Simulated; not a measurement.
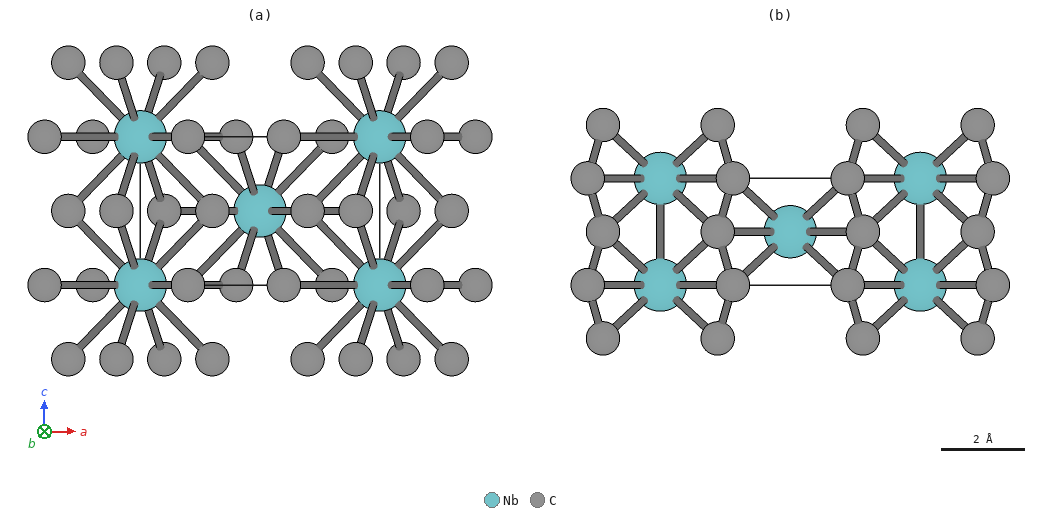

The structure of a crystal of NbC₄ (a generated structure, set up in I4/m) (coarse preliminary run) before (left) and after (right) a relaxation, at one scale.

Style: ball-and-stick. Shown: the conventional cell (2 times the calculation's cell), along the b axis. Lengths and directions refer to the drawn axes.

Method: DFT PBE, scalar-relativistic, plane waves, PAW. Settings: plane-wave cutoff 420 eV; k-point mesh 6 × 6 × 6; occupations gaussian; smearing width 0.1 eV; no spin polarisation; cell and atoms relaxed; force threshold 0.04 eV/Å; at most 70 steps.

Question: Describe what moved and what it gained.

Answer: After 12 accepted moves (14 points after the start) the energy has fallen by 2401 meV per atom. The largest force component goes from 0.99 to 0.0037 eV/Å. Pressure: −38.08 GPa at the start and 0.12 GPa at the end. The SCF was repeated twice at an unchanged geometry on a basis and grid sized afresh for the cell, which shifted the energy by 4.8 meV per atom at most. The largest moves relative to the cell, 0.92 Å, are those of C atoms. Nb stays in place. Cell: a = b 5.808 → 6.309 Å (+8.6 %), c 3.598 → 2.589 Å (−28.0 %). Volume −15.1 %. Near-neighbour distances that change, for instance: C–C 2.575 → 1.396 Å, Nb–Nb 3.598 → 2.589 Å, C–Nb 2.575 → 2.357 Å, C–Nb 2.596 → 2.492 Å. New near contacts form, among them: C–C (2.57 → 1.40 Å). Among the angles between lasting bonds that change: Nb–C–Nb 120.3° → 146.7°, Nb–C–Nb 88.6° → 66.6°. The space group (tolerance 0.01 Å) goes from I4/m (No. 87) to I4/mmm (No. 139). Cost: 72 s on 1 thread of Arm Neoverse N1, with other jobs on the host, peak memory 0.35 GiB.
